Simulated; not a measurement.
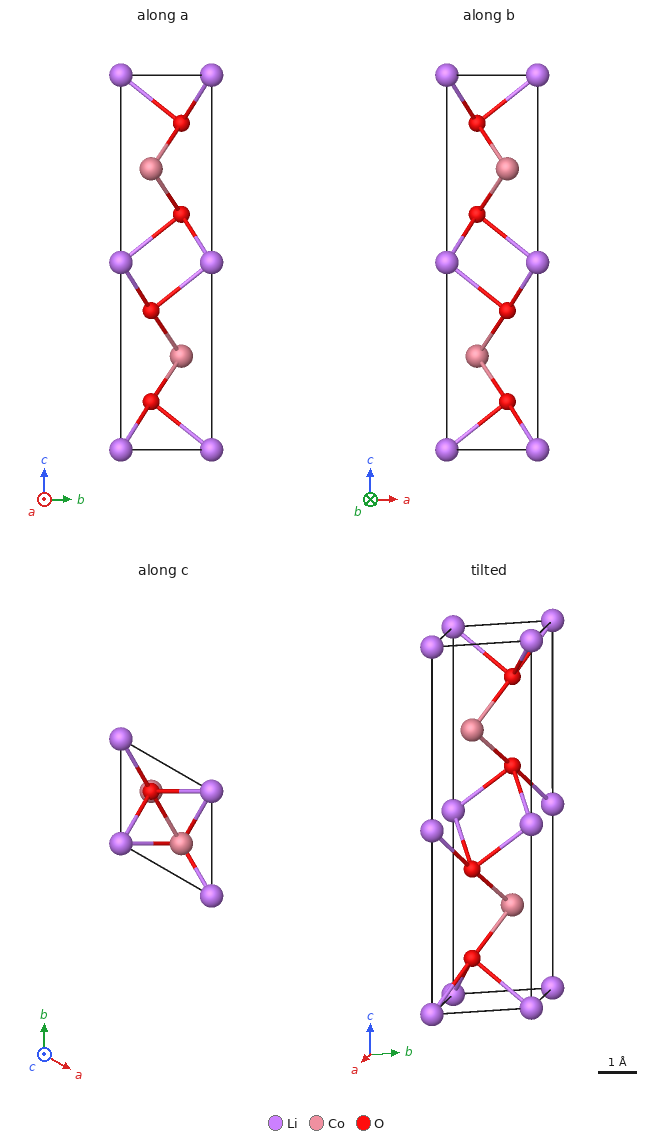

Drawn in the ball-and-stick manner and seen along the a axis, along the b axis, along the c axis and slightly off an axis. Atoms at the boundary of the conventional unit cell (the box) are drawn once for each face, edge or corner they touch.

Lattice parameters: a = 2.763 Å, b = 2.763 Å, c = 9.894 Å, α = 90.00°, β = 90.00°, γ = 120.00°.

Q: Set out the cell and atoms as a table of Wyckoff sites, with free fractional coordinates to two decimals.

A: Space group P6_3/mmc (No. 194).
| atom | site | x | y | z |
| --- | --- | --- | --- | --- |
| Li | 2a | 0.00 | 0.00 | 0.50 |
| Co | 2c | 0.3333 | 0.6667 | 0.25 |
| O | 4f | 0.3333 | 0.6667 | 0.63 |

Shown is a generated cell, made by putting these elements into a known structure type (the compound may or may not exist in this form), as it stood before any relaxation. It went into a calculation with the program.

At this level of theory the cell isn't at rest (compressed, at 5 GPa), so its distances can differ from those at equilibrium, the more so the softer the solid.

The run behind this (8 atoms in its input) took 6.1 min of wall time on one thread (processor not recorded). The program was a development build.
